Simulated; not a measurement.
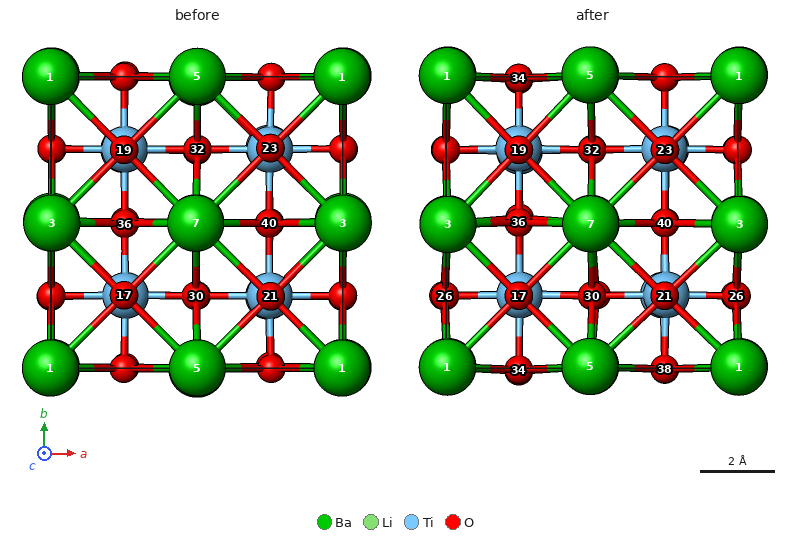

The structure of a defect cell of composition Ba8LiTi7O24 before (left) and after (right) a relaxation, at one scale.

The picture is a ball-and-stick view of the cell of the calculation, seen along the c axis.

The calculation used an electronic-structure code, DFT, PBEsol, PAW, plane waves. Set-up: plane-wave cutoff 420 eV; k-point mesh 1 × 1 × 1; mesh shifted by (0.25, 0.25, 0.25); collinear spin; atoms relaxed in a fixed cell; force threshold 0.03 eV/Å; at most 80 steps.

Q: What changed between the two?

A: An O atom moves most: 0.13 Å roughly along +a. Largest moves by element: O 0.13 Å, Ba 0.12 Å, Ti 0.08 Å, Li 0.04 Å. The cell doesn't change. Among the contacts that change: O–Ti 1.977 → 1.820 Å, O–Ti 1.959 → 1.824 Å, Li–O 1.963 → 2.098 Å, Ba–O 2.752 → 2.886 Å. Bond angles that change, for instance: Ba–O–Ba 179.9° → 173.3°, Ba–O–Ti 87.2° → 93.1°, Ba–O–Ba 179.3° → 173.4°. After 12 geometry steps the energy has fallen by 0.953 eV per cell of the calculation. Largest force component: 1.9 eV/Å at the start, 0.03 eV/Å at the end. The run took 23 s on 1 × NVIDIA GB300 Max-Q with 8 threads of Arm Neoverse-V2, peak memory 1.9 GiB.

Limits of the set-up: the periodic images lie only 7.9 Å apart, so the values are limited by the cell's size.
